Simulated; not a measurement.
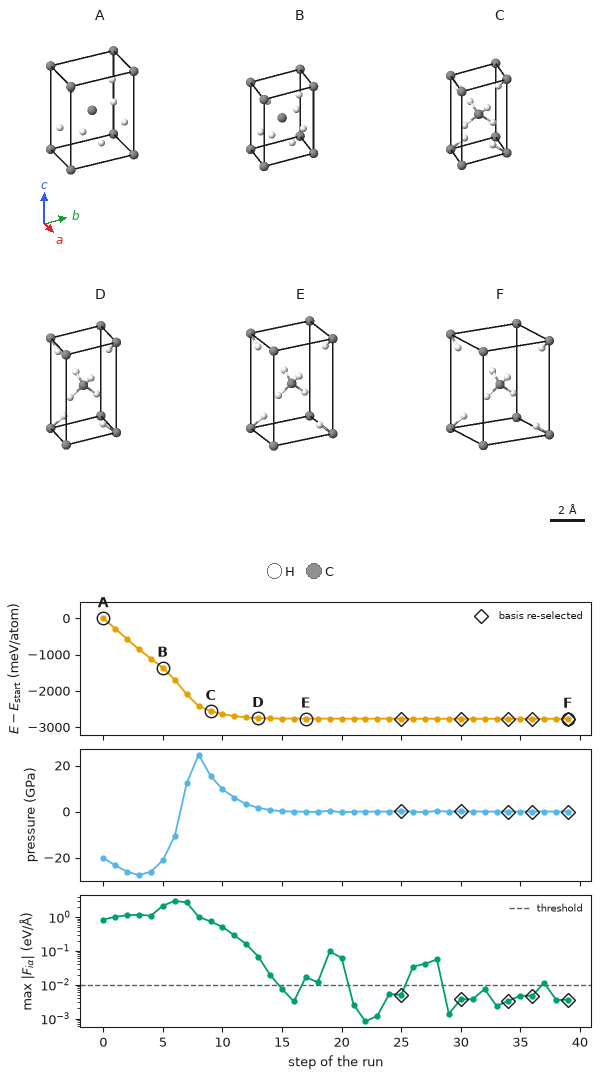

Frames of a relaxation of solid H4C (built on the Sn4Ir-68 type type), marked on the history of the run. A ball-and-stick model of the cell of the calculation, seen slightly off an axis.

Theory: DFT, PBEsol, plane waves, PAW. Set-up: plane-wave cutoff 420 eV; k-point mesh 6 × 6 × 4; occupations fermi dirac; smearing width 0.03 eV; no spin polarisation; cell and atoms relaxed; force threshold 0.01 eV/Å; at most 120 steps.

### Describe the path.

The largest moves relative to the cell, 1.41 Å, are those of H atoms. C stays in place. Cell: a = b 5.341 → 4.764 Å (−10.8 %), c 5.079 → 5.726 Å (+12.7 %), γ 122.7° → 100.8°. Volume +4.8 %. Some distances before and after: C–H 2.226 → 1.098 Å. New near contacts form, among them: C–H (2.23 → 1.10 Å). The space group stays Ccce (No. 68). After 34 accepted moves (39 points after the start) the energy has fallen by 2770 meV per atom. The largest force component goes from 0.85 to 0.0036 eV/Å. The pressure goes from −20.13 to 0.01 GPa. The SCF was repeated 5 times at an unchanged geometry on a basis and grid sized afresh for the cell, which shifted the energy by 1.9 meV per atom at most. Cost: 51 s on 4 threads of Arm Neoverse V1, on a shared host, peak memory 0.43 GiB. Energy changes below include the shifts from bases selected anew. From step 0 to 5: H atoms move most (0.30 Å), volume −48.6 %, energy −1363 meV per atom. From step 5 to 9: H atoms move most (0.39 Å), volume −7.6 %, energy −1192 meV per atom. From step 9 to 13: H atoms move most (0.20 Å), volume +46.7 %, energy −195 meV per atom. From step 13 to 17: H atoms move most (0.17 Å), volume +36.2 %, energy −14.3 meV per atom. From step 17 to 39: H atoms move most (0.13 Å), volume +10.6 %, energy −5.3 meV per atom.

```tsv
step	E − E(0), meV/atom	largest force component, eV/Å	pressure, GPa	volume, Å³/atom	note
0	0.00	0.8468	-20.13	12.187	
1	-282.32	1.0129	-23.30	10.600	
2	-573.46	1.1326	-26.10	9.210	
3	-857.21	1.1696	-27.58	8.007	
4	-1110.38	1.0914	-26.06	7.016	
5	-1363.04	2.1684	-21.10	6.260	
6	-1694.40	3.0182	-10.59	5.606	
7	-2091.08	2.6994	12.23	5.052	
8	-2418.56	1.0192	24.78	5.240	
9	-2554.97	0.7398	15.51	5.782	
10	-2639.28	0.5117	9.73	6.336	
12	-2730.24	0.1581	3.22	7.648	
13	-2749.95	0.0682	1.70	8.480	
15	-2762.46	0.0075	0.18	10.429	
16	-2763.52	0.0032	0.04	11.046	
18	-2764.83	0.0117	-0.15	11.915	
19	-2764.69	0.0965	0.47	12.085	
21	-2765.53	0.0026	0.00	11.773	
22	-2765.50	0.0008	0.00	11.801	
24	-2765.41	0.0053	0.02	11.902	
25	-2767.29	0.0050	0.23	11.902	same geometry, new basis
27	-2767.15	0.0416	-0.19	12.617	
28	-2767.59	0.0559	0.30	12.348	
30	-2768.77	0.0037	0.07	12.322	same geometry, new basis
31	-2768.85	0.0037	0.05	12.385	
33	-2768.70	0.0024	0.00	12.584	
34	-2769.25	0.0033	0.01	12.584	same geometry, new basis
36	-2769.43	0.0047	0.03	12.694	same geometry, new basis
37	-2769.40	0.0115	0.06	12.766	
39	-2769.56	0.0036	0.01	12.767	same geometry, new basis
```

Limits of the set-up: without a dispersion correction the spacing of layers or molecules that only dispersion holds together is unreliable.
